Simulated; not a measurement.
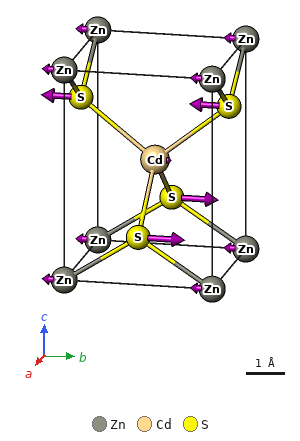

Normal modes of crystalline ZnCdS₂ (a generated structure), at the zone centre. The optical levels lie at 69 (×2), 172, 232 (×2), 242, 271 (×2), 291 cm⁻¹. One mode is drawn. Displacements are drawn as purple arrows; their common scale and sign are arbitrary. The picture is a ball-and-stick view of the cell of the calculation, seen slightly off an axis.

Level of theory: DFT PBE, scalar-relativistic, plane waves, PAW. Set-up: plane-wave cutoff 420 eV; k-point mesh 8 × 8 × 6; occupations fixed; no spin polarisation.

Frequencies are those without the non-analytic (LO–TO) term.

Question: Which of these frequencies is the drawn mode's?

Answer: The level at 271 cm⁻¹. This is the E mode (doubly degenerate; one member of the set is drawn), optical level 5 of 6, counted from below, infrared- and Raman-active by symmetry. All motion is along b; it stretches short S–Zn bonds (2.38 Å); the kinetic energy is shared as S 86 %, Zn 11 %, Cd 3 %. Its infrared intensity is 0.76 (D/Å)²/amu for the set.

The PBE phonon run behind this took 11 min of wall time on one thread of Intel Xeon Platinum 8488C (Sapphire Rapids), with a peak memory of 2 GiB. The host was shared, so the time is rough. The program was a development build.
